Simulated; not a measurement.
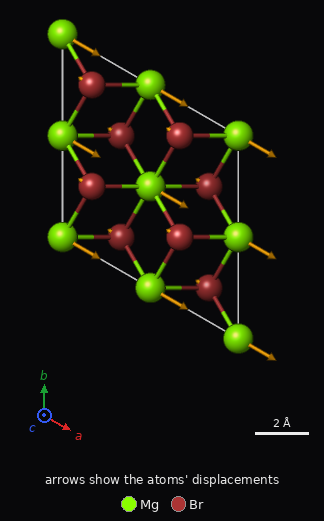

One vibrational mode of a free-standing layer of MgBr2 (a generated structure) at the zone centre. Displacements are drawn as orange arrows; their common scale and sign are arbitrary. A ball-and-stick model of the 2 × 2 repeat of the cell, outlined in the plane, without the vacuum, seen along the c axis.

Theory: DFT PBE, scalar-relativistic, plane waves, PAW. (plane-wave cutoff 420 eV; k-point mesh 6 × 6 × 1; occupations fixed; no spin polarisation)

Frequencies are those without the non-analytic (LO–TO) term.

Give the symmetry, activity and frequency of this mode.

Answer. This is the E_u mode (doubly degenerate; one member of the set is drawn) at 190 cm⁻¹, optical level 3 of 4, counted from below, infrared-active by symmetry. The Mg sublattice moves against the Br sublattice, along a of the drawn cell; the kinetic energy is shared as Mg 87 %, Br 13 %.

The PBE phonon run behind this took 5.9 min on one thread of Arm Neoverse V1, with a peak memory of 0.91 GiB. The host was shared, so the time is rough. The program was a development build.
